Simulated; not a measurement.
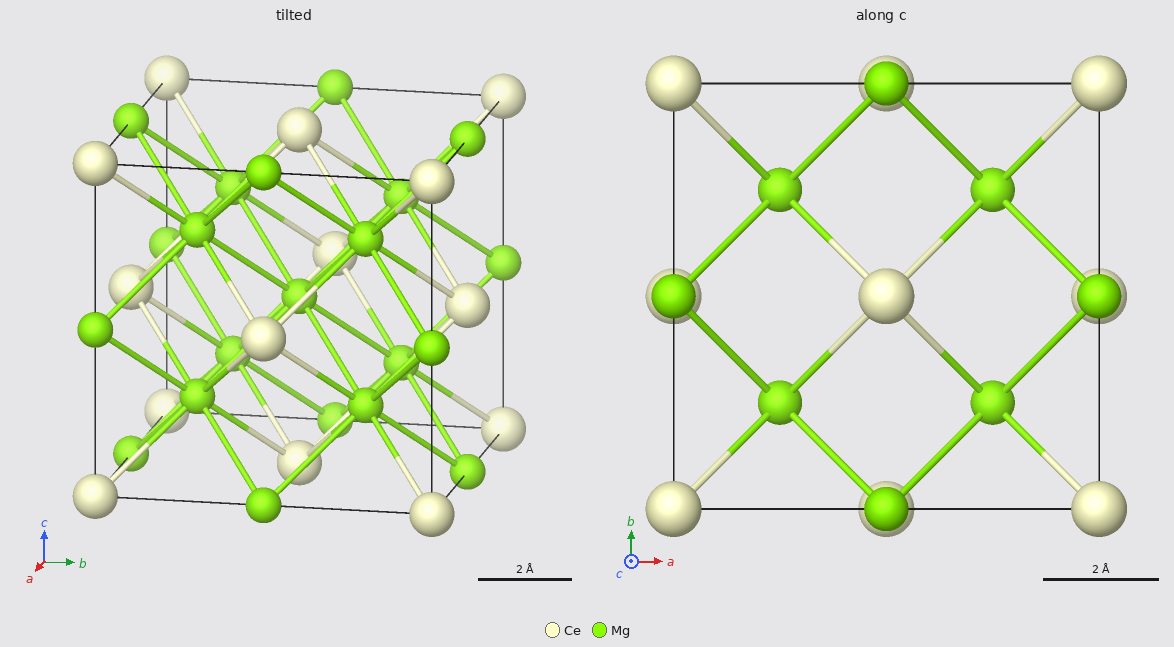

Crystal structure, ball-and-stick style, seen slightly off an axis and along the c axis. Thin lines show the conventional unit cell, with boundary atoms drawn in all their periodic places.

Question: What is the chemical formula?

Answer: CeMg₃. The cell holds 4 Ce, 12 Mg, counting shared atoms by their share.

Question: Which space group does it belong to?

Answer: Fm-3m (No. 225), with Ce on 4a, Mg on 4b and Mg on 8c.

Question: Identify the structure type.

Answer: D0₃ (BiF₃ or Fe₃Al type).

Provenance: a structure type known for this compound. Earlier steps of the study may have refined or changed the cell and positions. An electronic-structure calculation with the program was run on it.

Cost: the PBE single point with spin-orbit coupling behind this (4 atoms in its input) took 4 min of wall time on 2 threads of Arm Neoverse V1, with a peak memory of 1 GiB. The host was shared, so the time is rough. The program was a development build.
